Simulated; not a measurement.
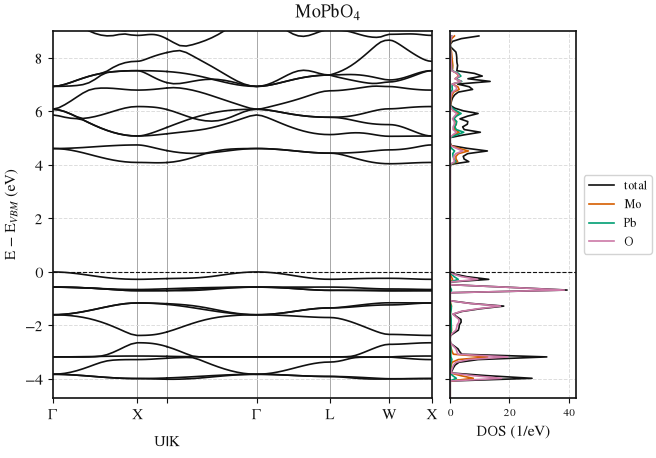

Band structure and density of states of MoPbO$_{4}$, space group F-43m, 6 atoms in the cell. DFT r2SCAN, scalar-relativistic, plane waves, PAW, no spin polarisation, 4×4×4 k mesh. Energies are counted from the top of the valence band. The partial curves are projected on Löwdin-orthogonalised atomic shells.

An insulator. The gap along this path is 4.05 eV and indirect, from the valence-band top at Γ to the conduction-band bottom at W; the smallest direct gap is 4.28 eV, at W. The top valence level at Γ is a single band, not degenerate (spin aside). The top valence band spans 0.3 eV and the lowest conduction band 0.6 eV. The direct gaps are 4.72 eV at L, 4.28 eV at W and 4.37 eV at X.

The structure is an invented one, so it need not be a known or stable phase. The atoms aren't at rest in this cell (largest force 0.4 eV/Å), so the relaxed material can differ. Spin-orbit coupling is left out, which matters for Pb.

Time and hardware: the r2SCAN single point behind this (6 atoms in its input) took 2.7 min of wall time on one thread of AMD EPYC 7R43 (Zen 3), with a peak memory of 1.2 GiB. The host was shared with other jobs. The program was a development build.
